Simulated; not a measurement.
# Run report: BaTiO$_{3}$, band-structure calculation

- system: BaTiO$_{3}$ (Pm-3m, 5 atoms in the cell)
- method: DFT, PBE, plane waves, PAW, no spin polarisation

The structure was built on a prototype by a generator; it need not be a known phase. The geometry comes from this level: r2SCAN (a point of a series of strains).

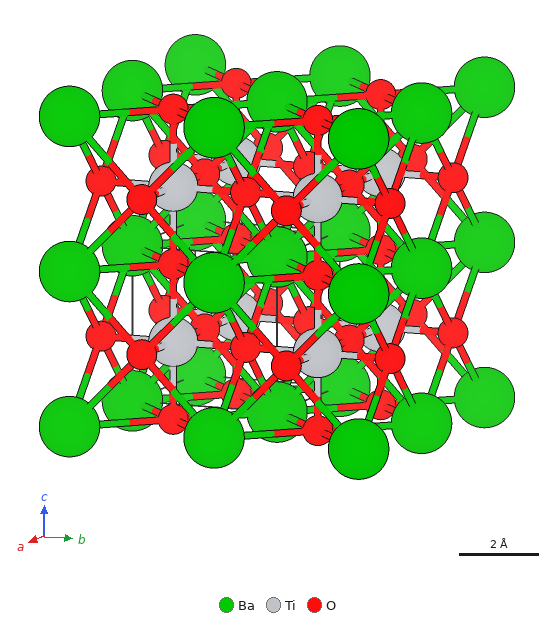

**Figure 1.** The input geometry (ball-and-stick view of the cell of the calculation, repeated 2 × 2 × 2, seen slightly off an axis). An atom can appear more than once, as a periodic image.

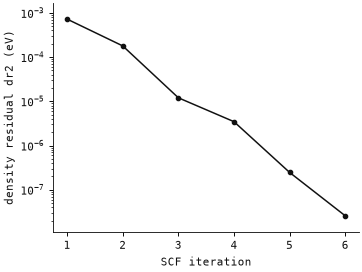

**Figure 2.** Convergence of the self-consistent field: density residual dr2 against the SCF iteration. The residual falls at every step.

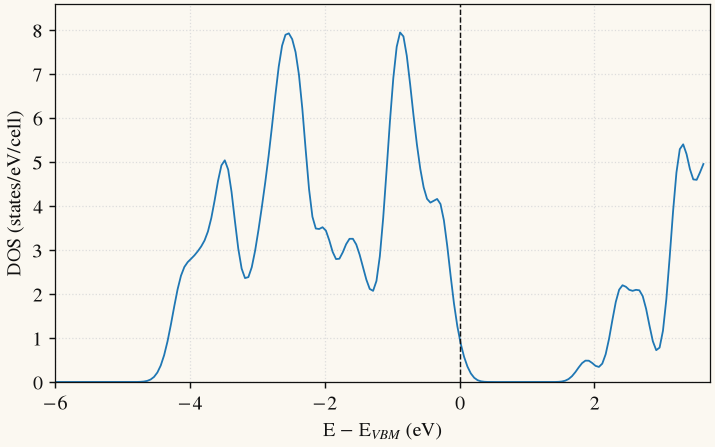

**Figure 3.** Density of states (the curve is built from the levels of the k mesh with Gaussians 0.3 eV wide, which also blur the band edges), with energies from the valence-band top. There is a gap of 1.82 eV on the k-point mesh. Small ripples come from the finite k-point mesh.

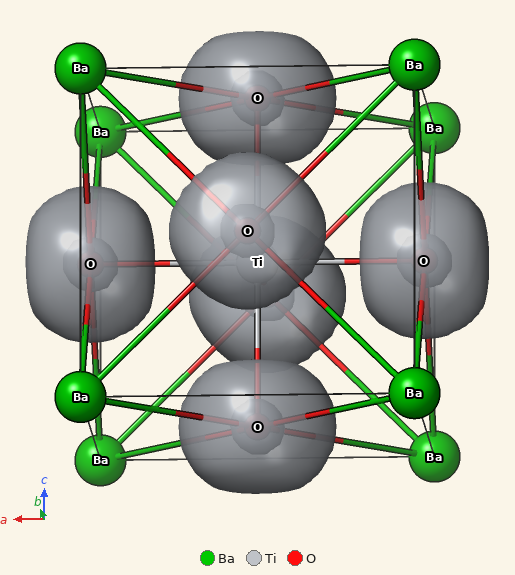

**Figure 4.** Isosurface of the ELF at 0.65 (grey), seen at an oblique angle. Only the valence region is drawn (cores and ρ < 0.01 e/Å³ removed). Sticks mark near contacts. The outline is the cell set on symmetry axes. Along the contacts the grid gives the following. Ti–O (2.00 Å): the ELF is about 0.20 at the midpoint. The fields are those of the smooth PAW valence density.

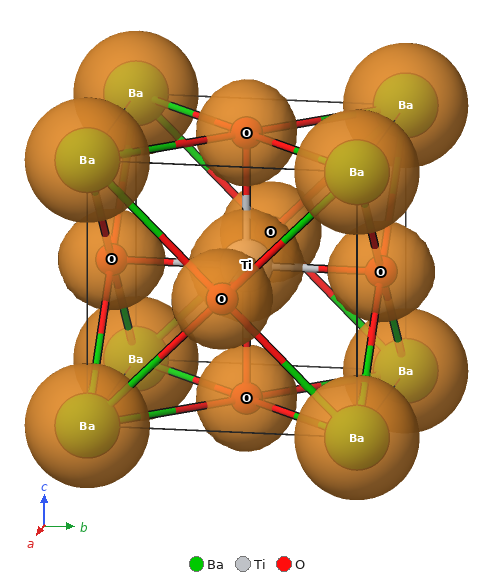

**Figure 5.** Isosurface of the valence electron density at 1 e/Å³ (orange), seen slightly off an axis. Sticks mark near contacts. The outline is the cell set on symmetry axes. At this value the density breaks into separate islands; it holds about 65 % of the electrons treated as valence (semicore included). It is pinched off along the Ti–O (2.00 Å) and Ba–O (2.82 Å) contacts. On the grid the lowest density along these lines, outside the cores, is 0.64 e/Å³ (Ti–O, 2.00 Å) and 0.17 e/Å³ (Ba–O, 2.82 Å).

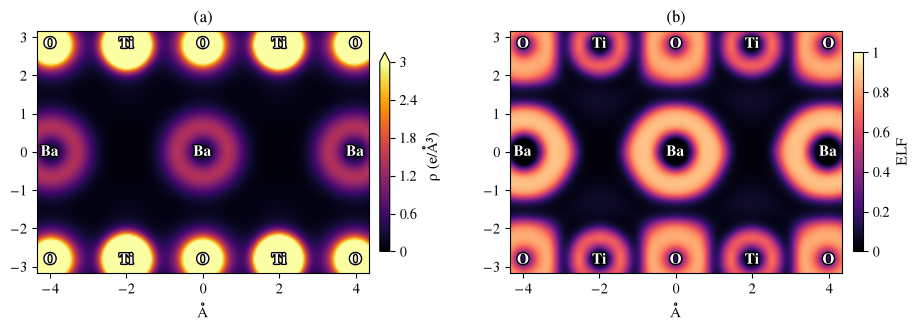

**Figure 6.** (a) valence charge density (pseudo); (b) electron localisation function on the (011̄) plane of the conventional cell. The section cuts through Ba, Ti and O sites. Ti–O (2.00 Å): ρ at the midpoint is about 0.64 e/Å³; the ELF is about 0.20 at the midpoint. Ba–O (2.82 Å): ρ at the midpoint is about 0.2 e/Å³; the ELF is about 0.10 at the midpoint (a largely ionic contact). Away from the nuclei the density in this plane falls to 0.04 e/Å³ at its lowest. The strong features right at Ba and Ti lie inside the PAW spheres (semicore, d or f shells) and say nothing about bonding.

The input that produced these results follows, with the program's output.

### The input
```yaml
crystal:
  lattice:
    - [3.9940965204, 0.0, 0.0]
    - [0.0, 3.9940965204, 0.0]
    - [0.0, 0.0, 3.9940965204]
  atoms:
    - { symbol: Ba, position: [0.0, 0.0, 0.0] }
    - { symbol: Ti, position: [0.5, 0.5, 0.5] }
    - { symbol: O, position: [0.5, 0.5, 0.0] }
    - { symbol: O, position: [0.5, 0.0, 0.5] }
    - { symbol: O, position: [0.0, 0.5, 0.5] }
kpoints:
  mp_grid: { grid: [6, 6, 6] }
  band_path:
    path: [[0.0, 0.0, 0.0], [0.0, 0.5, 0.0], [0.5, 0.5, 0.0], [0.5, 0.5, 0.5]]
    npoints: 1
hamiltonian:
  xc: pbe
scf:
  occupations: { method: fermi_dirac, width: 0.02 }
  n_extra_bands: 5
output:
  forces: true
  stress: true
  eigenvalues: true
  write_density: true
  write_potential: true
  elf: true
  volumetric_format: npy
```

Launch command:
```bash
dft run input.yaml --threads 2 --pin off --max-ram 29491MiB --backend cpu --events-out ev --progress --plain --runs-dir out
```

### The program's output
```
scf.n_extra_bands = 5 over 20 filled bands (N_el = 40.0): the run solves 25 bands
Engine: dft, x86_64-unknown-linux-gnu
Pseudopotentials: kind: paw
Pseudopotential: Ba, paw, valence charge 10, recommended cutoff 420 eV (normal), Ba.paw
Pseudopotential: Ti, paw, valence charge 12, recommended cutoff 420 eV (normal), Ti.paw
Pseudopotential: O, paw, valence charge 6, recommended cutoff 420 eV (normal), O.paw
Functional definition: PBE
  parameter kappa = 0.804
  parameter beta = 0.06672455060314922
  exchange = pbe_x(kappa = kappa, mu = beta*pi^2/3)
  correlation = pbe_c(beta = beta)
Crystal: 5 atoms, lattice volume = 63.717 Å³
Basis set: ecut = 420 eV, 1237 PW (Γ), exchange–correlation on 54×54×54 points (8 copies of the dense FFT grid, shifted against one another)
Bands: 25, of which v1, the nominal top of the filled ones, is band 20 counted from 1 (19 counted from 0)
Symmetry: 48 space group operations
Space group: Pm-3m (ITA 221), of the structure as read, at distance tolerance 4.0e-5 Å
k-points: 20 of 216
Non-local potential: Ba, projectors of the file, l = 0: 3, l = 1: 2, l = 2: 2, l = 3: 2
Non-local potential: Ti, projectors of the file, l = 0: 3, l = 1: 2, l = 2: 3, l = 3: 1
Non-local potential: O, projectors of the file, l = 0: 2, l = 1: 2, l = 2: 1
PAW form: soft (Blöchl's): semilocal exchange-correlation on the pseudo side does not see the compensation charge
PAW one-centre angular grid: Ba, 194 points (default); XC on 64 Gauss nodes
PAW one-centre angular grid: Ti, 590 points (default); XC on 64 Gauss nodes
PAW one-centre angular grid: O, 110 points (default); XC on 64 Gauss nodes
Initial density: superposition of atomic densities (neutral atoms: chi_scale 0, normalization atom), corrected by the library's trained network
Initial wavefunctions: pseudopotential atomic-orbital guess
Functional: x = pbe(κ = 0.804, μ = 0.2195149727645171), c = pbe(β = 0.06672455060314922)
SCF iter   1: F=—  HF=-10159.554367 eV  |F-HF|=—  |Δ(HF+E_count)|=         —  Δρ=1.54e-3  dr2=7.23e-4  ethr=1.77e-3  ⟨swp⟩=6.3  Hψ=2512  notcnv=0
preconditioner: auto → Resta (q_TF=auto, 2.525 Å⁻¹)  ε∞=5.9  [insulator: Δε(μ)=1.810 eV  Ē_g=11.870 eV  σ=0.020 eV  W_gap=1.00  n_scr=18 (ndim 8)  ℏωp=26.3 eV  f_vac=0.000  D(μ)=0.00/eV (n_scr^D=0)  ε∞_Penn≈5.9]
SCF iter   2: F=—  HF=-10159.554639 eV  |F-HF|=—  |Δ(HF+E_count)|=   2.72e-4  Δρ=7.47e-4  dr2=1.79e-4  ethr=1.81e-6  ⟨swp⟩=2.0  Hψ=1028  notcnv=0  defer=4
SCF iter   3: F=—  HF=-10159.554765 eV  |F-HF|=—  |Δ(HF+E_count)|=   1.26e-4  Δρ=1.04e-4  dr2=1.20e-5  ethr=4.47e-7  ⟨swp⟩=2.8  Hψ=779  notcnv=0  defer=6
SCF iter   4: F=—  HF=-10159.554037 eV  |F-HF|=—  |Δ(HF+E_count)|=   7.28e-4  Δρ=6.22e-5  dr2=3.46e-6  ethr=3.00e-8  ⟨swp⟩=2.1  Hψ=860  notcnv=0  defer=6
SCF iter   5: F=—  HF=-10159.554037 eV  |F-HF|=—  |Δ(HF+E_count)|=   3.17e-7  Δρ=2.72e-5  dr2=2.46e-7  ethr=8.66e-9  ⟨swp⟩=2.3  Hψ=778  notcnv=0  defer=6
SCF iter   6: F=-10159.554037 eV  HF=-10159.554037 eV  |F-HF|=1.12e-8  |Δ(HF+E_count)|=   4.90e-8  Δρ=7.95e-6  dr2=2.57e-8  ethr=2.50e-10  ⟨swp⟩=11.6  Hψ=3587  notcnv=0
SCF 1 converged in 6 iterations: F = -10159.554037 eV  dr2 = 2.57e-8
  greatest PAW one-centre occupation: 0.999 electrons in one spin orbital (limit 2), on the Ti atom at site 1 (counted from 0), in its partial waves of l = 0
NSCF: frozen V_eff on 4 k-points
SCF converged after 6 iterations
Free energy (F): -10159.554037 eV
Harris-Foulkes:  -10159.554037 eV  (|F-HF|=1.12e-8)
Internal energy: -10159.554037 eV  (E = F + TS)
E sigma→0 (E₀):  -10159.554037 eV
Fermi energy:    11.310309 eV
--- Per-component energies (eV) ---
  E_band       = -136.467750
  E_kinetic    = 970.650516
  E_local      = -2086.026345  (includes V_loc(G=0)·N_el)
  E_nonlocal   = 203.464751
  E_hartree    = 815.398521
  E_xc         = -491.727787
  E_vxc        = -546.499814  (∫ρ·V_xc dr)
  E_paw        = -6744.515398  (= ΣΔE_a)
  E_vpaw       = -308.863380  (= ΣTr[D̂ρ^β])
  E_aug_tail   = 0.007515  (compensation charges beyond the density's cutoff)
  E_ewald      = -2826.805810
  E_smearing   = -0.000000  (= −TS)
  E_closure    = 0.000000  (closes the sum)
  Σ components = -10159.554037   (vs F -10159.554037, Δ=0.00e0)
--- Forces (eV/Å), atoms counted from 1 ---
  atom   1  Ba    -0.00000000     0.00000000     0.00000000
  atom   2  Ti     0.00000000     0.00000000     0.00000000
  atom   3  O      0.00000000    -0.00000000    -0.00000000
  atom   4  O      0.00000000    -0.00000000     0.00000000
  atom   5  O      0.00000000     0.00000000    -0.00000000
  max |Σ_I F_I| component: 1.53e-28 eV/Å
--- Stress (GPa, compression-positive) ---
        3.205026       0.000000      -0.000000
        0.000000       3.205026       0.000000
        0.000000       0.000000       3.205026
  P = ⅓ Tr σ = 3.2050 GPa (32.050 kbar)
--- Band table (eV; the first three rows and the last of 20) ---
  k-point 0: bands = ["-46.1253", "-22.3499", "-22.3499", "-22.3499", "-14.2217", "-6.4619", "-5.7952", "-5.7952", "0.5823", "0.5823", "0.5823", "8.1367", "8.1367", "8.1367", "9.2733", "9.2733", "9.2733", "10.2934", "10.2934", "10.2934", "12.2164", "12.2164", "12.2164", "14.4062", "14.4062"]
  k-point 1: bands = ["-46.1250", "-22.3634", "-22.3494", "-22.3494", "-14.1908", "-6.4848", "-5.7870", "-5.7643", "0.6248", "0.6248", "0.6907", "7.6927", "8.0572", "8.0572", "9.0003", "9.0003", "9.0576", "9.6666", "10.1085", "10.1085", "12.2479", "12.7335", "12.7335", "14.4077", "15.0983"]
  k-point 2: bands = ["-46.1246", "-22.3899", "-22.3483", "-22.3483", "-14.1275", "-6.6163", "-5.7704", "-5.5960", "0.7131", "0.7131", "0.9039", "6.8319", "7.8137", "7.8137", "8.6710", "8.6710", "8.6827", "8.8194", "9.8361", "9.8361", "12.3128", "13.5755", "13.5755", "14.4102", "16.0605"]
  k-point 19: bands = ["-46.1226", "-22.3970", "-22.3970", "-22.3970", "-13.9458", "-5.5470", "-5.5470", "-5.5470", "-0.1528", "-0.1528", "-0.1528", "5.9376", "6.5708", "6.5708", "8.0613", "8.0613", "8.0613", "10.3936", "10.3936", "10.3936", "14.6420", "14.6420", "14.6420", "17.2624", "17.2624"]
```

### File bands.tsv
```
# k_distance	band_0	band_1	band_2	band_3	band_4	band_5	band_6	band_7	band_8	band_9	band_10	band_11	band_12	band_13	band_14	band_15	band_16	band_17	band_18	band_19	band_20	band_21	band_22	band_23	band_24
# fermi_ev = 11.310309
# lock_threshold_ev = 1e-6
# [0, 0, 0] at k_distance = 0.000000
# [0, 0.5, 0] at k_distance = 0.786559
# [0.5, 0.5, 0] at k_distance = 1.573118
# [0.5, 0.5, 0.5] at k_distance = 2.359677
# levels_relative_to = fermi_ev
# free_energy_ev = -10159.554037
# largest_residual_norms_ev = 2.461e-3 1.480e-3 1.865e-3 2.449e-3 1.684e-3 2.267e-4 7.058e-4 8.353e-4 2.732e-4 2.909e-4 3.406e-4 4.659e-4 7.056e-4 8.601e-4 1.401e-3 1.048e-3 9.008e-4 6.411e-4 8.524e-4 1.192e-3 1.062e-3 9.321e-4 1.274e-3 1.236e-3 1.531e-3
0.000000	-57.435569	-33.660258	-33.660258	-33.660258	-25.531989	-17.772209	-17.105536	-17.105536	-10.727978	-10.727978	-10.727978	-3.173568	-3.173568	-3.173568	-2.036989	-2.036989	-2.036989	-1.016878	-1.016878	-1.016878	0.906116	0.906116	0.906116	3.095896	3.095896
0.786559	-57.434697	-33.713466	-33.658080	-33.658080	-25.405454	-18.013740	-17.072298	-16.790058	-10.551146	-10.551146	-10.301251	-4.893557	-3.652227	-3.652227	-2.819936	-2.795189	-2.731902	-2.731902	-1.589142	-1.589142	1.035851	2.645260	2.645260	3.101103	5.126614
1.573118	-57.433826	-33.709934	-33.709934	-33.656026	-25.325280	-17.428746	-17.033031	-17.033031	-10.763796	-10.763796	-10.331856	-5.193316	-4.927801	-4.756445	-3.574160	-3.574160	-2.603899	-1.744941	-1.744941	-0.966971	2.665041	2.665041	3.087803	3.957782	6.876804
2.359677	-57.432941	-33.707266	-33.707266	-33.707266	-25.256110	-16.857345	-16.857345	-16.857345	-11.463138	-11.463138	-11.463138	-5.372701	-4.739519	-4.739519	-3.249013	-3.249013	-3.249013	-0.916663	-0.916663	-0.916663	3.331683	3.331683	3.331683	5.952097	5.952097
```

### File rho_z.tsv
```
# z_ang	rho[e/angstrom^3]
# format = dft-planar-average/11
# lattice	3.994096520	0.000000000	0.000000000
# lattice	0.000000000	3.994096520	0.000000000
# lattice	0.000000000	0.000000000	3.994096520
# sites	5
# site	56	0.000000000	0.000000000	0.000000000
# site	22	1.997048260	1.997048260	1.997048260
# site	8	1.997048260	1.997048260	0.000000000
# site	8	1.997048260	0.000000000	1.997048260
# site	8	0.000000000	1.997048260	1.997048260
0.000000	7.488657e-1
0.147930	7.163576e-1
0.295859	6.298620e-1
0.443789	5.172023e-1
0.591718	4.077511e-1
0.739648	3.158517e-1
0.887577	2.496082e-1
1.035507	2.223070e-1
1.183436	2.523991e-1
1.331366	3.717301e-1
1.479295	6.151364e-1
1.627225	9.661292e-1
1.775154	1.313635e0
1.923084	1.522566e0
2.071013	1.522566e0
2.218943	1.313635e0
2.366872	9.661292e-1
2.514802	6.151364e-1
2.662731	3.717301e-1
2.810661	2.523991e-1
2.958590	2.223070e-1
3.106520	2.496082e-1
3.254449	3.158517e-1
3.402379	4.077511e-1
3.550308	5.172023e-1
3.698238	6.298620e-1
3.846167	7.163576e-1
```

### File v_z.tsv
```
# z_ang	v_es[eV]	v_tot[eV]
# format = dft-planar-average/11
# xc	pbe
# density_cutoff_ev	1680
# datasets	Ba=:simpson_from_first_knot:soft	Ti=:simpson_from_first_knot:soft	O=:simpson_from_first_knot:soft
# lattice	3.994096520	0.000000000	0.000000000
# lattice	0.000000000	3.994096520	0.000000000
# lattice	0.000000000	0.000000000	3.994096520
# sites	5
# site	56	0.000000000	0.000000000	0.000000000
# site	22	1.997048260	1.997048260	1.997048260
# site	8	1.997048260	1.997048260	0.000000000
# site	8	1.997048260	0.000000000	1.997048260
# site	8	0.000000000	1.997048260	1.997048260
0.000000	1.040973e0	-1.165630e1
0.147930	1.489803e0	-1.104820e1
0.295859	2.779079e0	-9.312060e0
0.443789	4.604025e0	-6.790302e0
0.591718	6.778171e0	-3.797752e0
0.739648	8.655349e0	-1.167660e0
0.887577	9.929082e0	5.956438e-1
1.035507	1.061832e1	1.440146e0
1.183436	1.044891e1	1.076759e0
1.331366	9.102112e0	-1.126837e0
1.479295	6.405902e0	-5.006019e0
1.627225	3.623719e0	-8.890472e0
1.775154	1.410755e0	-1.191367e1
1.923084	1.401326e-1	-1.361913e1
2.071013	1.401326e-1	-1.361913e1
2.218943	1.410755e0	-1.191367e1
2.366872	3.623719e0	-8.890472e0
2.514802	6.405902e0	-5.006019e0
2.662731	9.102112e0	-1.126837e0
2.810661	1.044891e1	1.076759e0
2.958590	1.061832e1	1.440146e0
3.106520	9.929082e0	5.956438e-1
3.254449	8.655349e0	-1.167660e0
3.402379	6.778171e0	-3.797752e0
3.550308	4.604025e0	-6.790302e0
3.698238	2.779079e0	-9.312060e0
3.846167	1.489803e0	-1.104820e1
```

### Summary

| quantity | value |
| --- | --- |
| outcome | converged |
| space group (tolerance 0.01 Å) | Pm-3m (221) |
| electrons treated | 40 |
| free energy | −10159.5540 eV |
| Fermi energy | 11.310 eV |
| gap on the k-point mesh | 1.82 eV |
| pressure | 3.21 GPa |
| largest force (length of the vector) | under 0.001 eV/Å |
| hardware | 2 threads of AMD EPYC (Zen 3), 1656 GiB of memory available, shared host |
| wall time | 1.2 s (CPU time 2.1 s) |
| peak memory | 0.5 GiB |
